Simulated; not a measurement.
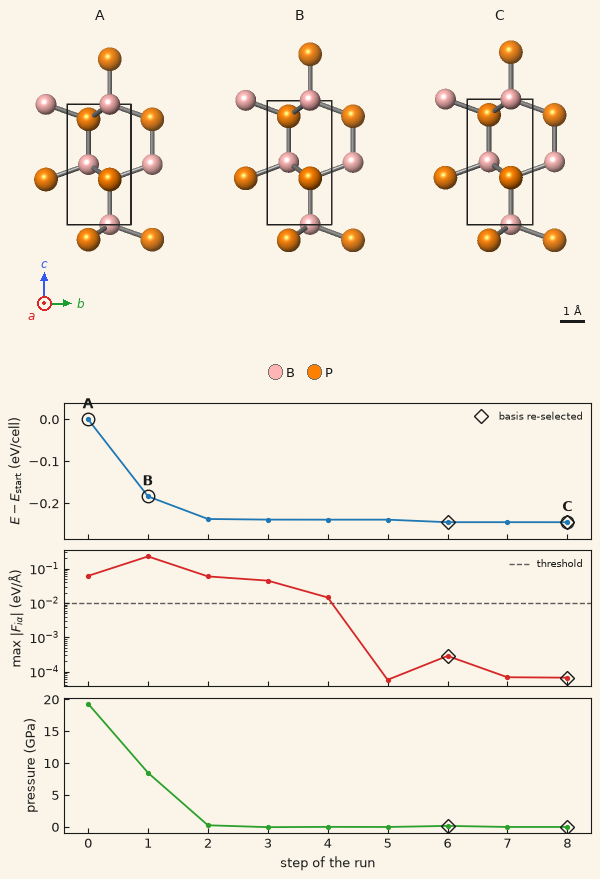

Frames of a relaxation of solid BP (built on the wurtzite type), marked on the history of the run. Style: ball-and-stick. Shown: the cell of the calculation, along the a axis.

Method: DFT, PBEsol, plane waves, PAW. Settings: plane-wave cutoff 420 eV; k-point mesh 9 × 9 × 4; occupations fermi dirac; smearing width 0.03 eV; no spin polarisation; cell and atoms relaxed; force threshold 0.01 eV/Å; at most 120 steps.

**What happens along the run?**

The atoms keep their places relative to the cell (all moves are under 0.005 Å). The drawn cell changes as follows: a = b 3.097 → 3.179 Å (+2.7 %), c 5.057 → 5.274 Å (+4.3 %); the volume changes by +9.9 %. Some distances before and after: B–P 1.897 → 1.973 Å, B–P 1.897 → 1.952 Å. The space group stays P6_3mc (No. 186). Over 6 accepted moves (8 points after the start) the energy falls by 0.245 eV per cell of the calculation. Largest force component: 0.062 eV/Å at the start, under 0.0001 eV/Å at the end. Pressure: 19.33 GPa at the start and 0.00 GPa at the end. The SCF was repeated twice at an unchanged geometry on a basis and grid sized afresh for the cell, which shifted the energy by 6.0 meV per cell of the calculation at most. Cost: 6.1 s on 2 threads of AMD EPYC 7R13 Processor (Zen 3), with other jobs on the host, peak memory 0.47 GiB. From step 0 to 1: volume +4.9 %, energy −0.183 eV per cell of the calculation. From step 1 to 8: volume +4.8 %, energy −61.5 meV per cell of the calculation.

| step | E − E(0), meV/atom | largest force component, eV/Å | pressure, GPa | volume, Å³/atom | note |
| --- | --- | --- | --- | --- | --- |
| 0 | 0.00 | 0.0616 | 19.33 | 10.502 |  |
| 1 | -45.83 | 0.2274 | 8.50 | 11.017 |  |
| 2 | -59.27 | 0.0595 | 0.27 | 11.515 |  |
| 3 | -59.65 | 0.0448 | -0.03 | 11.533 |  |
| 4 | -59.68 | 0.0145 | 0.02 | 11.531 |  |
| 5 | -59.68 | 0.0001 | 0.00 | 11.532 |  |
| 6 | -61.18 | 0.0003 | 0.17 | 11.532 | same geometry, new basis |
| 7 | -61.18 | 0.0001 | 0.00 | 11.543 |  |
| 8 | -61.19 | 0.0001 | 0.00 | 11.543 | same geometry, new basis |
